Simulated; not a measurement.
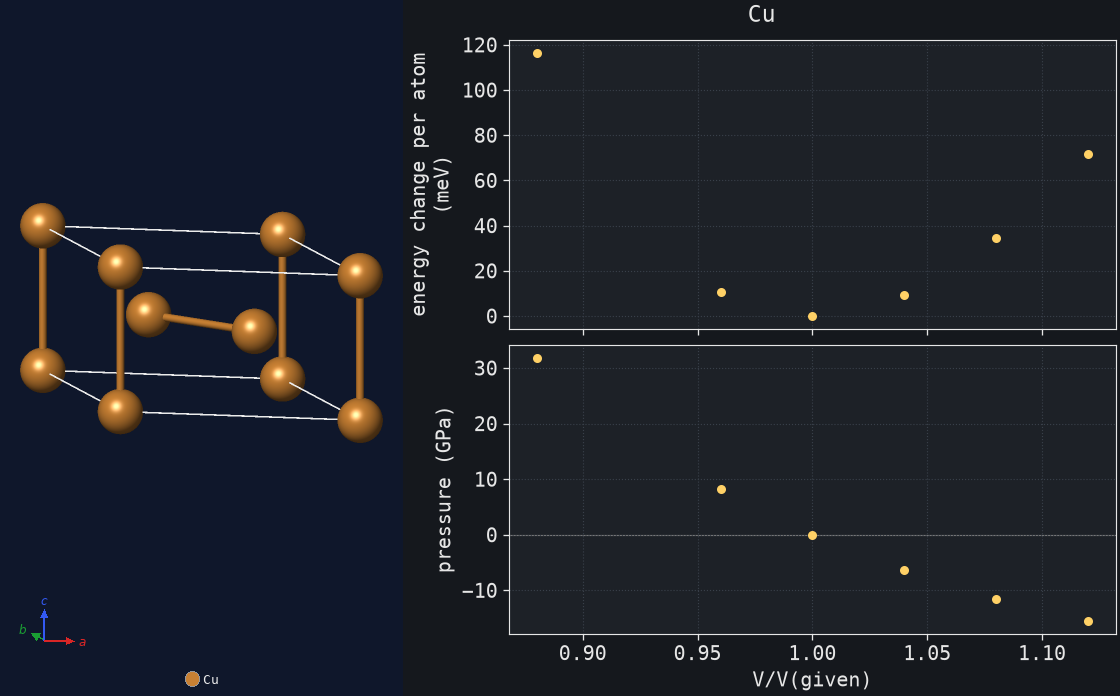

The picture above shows the energy change per atom and pressure against V/V(given) for Cu, space group P6/mmm (No. 191). The conventional cell is drawn beside the plot.

Cell as given: a = 3.998 Å, b = 3.998 Å, c = 2.400 Å, α = 90.00°, β = 90.00°, γ = 120.00°; 3 atoms.

Computed with an electronic-structure code: plane-wave DFT, scalar-relativistic PAW made under PBE with cores redone for the functional, no dispersion; the given relaxed cell is scaled uniformly, energy at zero smearing counts from the unscaled cell, pressure at the given Fermi-Dirac smearing is positive in compression. Level: LDA, no spin polarisation.

| setting | value |
| --- | --- |
| wave cutoff | 420 eV |
| smearing width | 0.1 eV |
| k mesh | 10×10×15 |

V(given) is 11.08 Å³/atom.

The point at V/V(given) 0.92 is left out of the plot. What does the calculation give there?

```
V/V(given)  energy change per atom (meV)  pressure (GPa)
      0.92                            47           18.61
```

Timing: 7 timed runs behind this (inputs of 3 atoms) took 2.3 to 3.3 s of wall time each (median 2.6 s), on 2 threads of Arm Neoverse V2. The hosts were shared, and the program was a development build.
